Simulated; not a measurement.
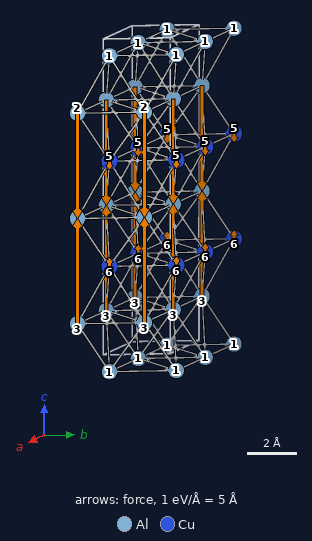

Starting geometry of a crystal of Al₂Cu (a generated structure, set up in P-6m2) (coarse preliminary run) with the computed forces as orange arrows. The picture is a ball-and-stick view of the cell of the calculation, repeated 3 × 2 × 1 with one cell outlined, seen slightly off an axis.

Theory: DFT PBE, scalar-relativistic, plane waves, PAW. Settings: plane-wave cutoff 420 eV; k-point mesh 6 × 6 × 2; occupations gaussian; smearing width 0.1 eV; no spin polarisation; cell and atoms relaxed; force threshold 0.04 eV/Å; at most 70 steps.

Is this structure relaxed? If not, where do the atoms go?

It isn't relaxed: the largest force vector, on Al atoms, is 0.90 eV/Å. The atoms end up moving mostly along the starting forces (cosine between the two patterns 0.90). After 5 accepted moves (6 points after the start) the energy has fallen by 58.9 meV per atom. The largest force component goes from 0.9 to 0.019 eV/Å. The pressure goes from 0.05 to 0.05 GPa. The SCF was repeated once at an unchanged geometry on a basis and grid sized afresh for the cell, which shifted the energy by 0.3 meV per atom at most. The largest moves relative to the cell, 0.19 Å, are those of Al atoms. By element the largest moves are Al 0.19 Å, Cu 0.11 Å. The volume changes by +1.0 %, with a = b 2.764 → 2.865 Å (+3.7 %), c 13.308 → 12.500 Å (−6.1 %). Among the contacts that change: Al–Cu 2.732 → 2.575 Å, Al–Cu 2.732 → 2.602 Å, Al–Al 2.764 → 2.865 Å, Cu–Cu 2.764 → 2.865 Å. The space group stays P-6m2 (No. 187).

Limits of the set-up: the k-point mesh may be coarse for a cell with partly filled bands.

Run time: the PBE cell relaxation behind this (6 atoms in its input) took 18 s on one thread of Intel Xeon Platinum 8488C (Sapphire Rapids), with a peak memory of 0.4 GiB. Command: `dft run input.yaml --threads 1 --pin off --max-ram 2560MiB --backend cpu --events-out ev --progress --plain --runs-dir out`. The host was shared, and the program was a development build.
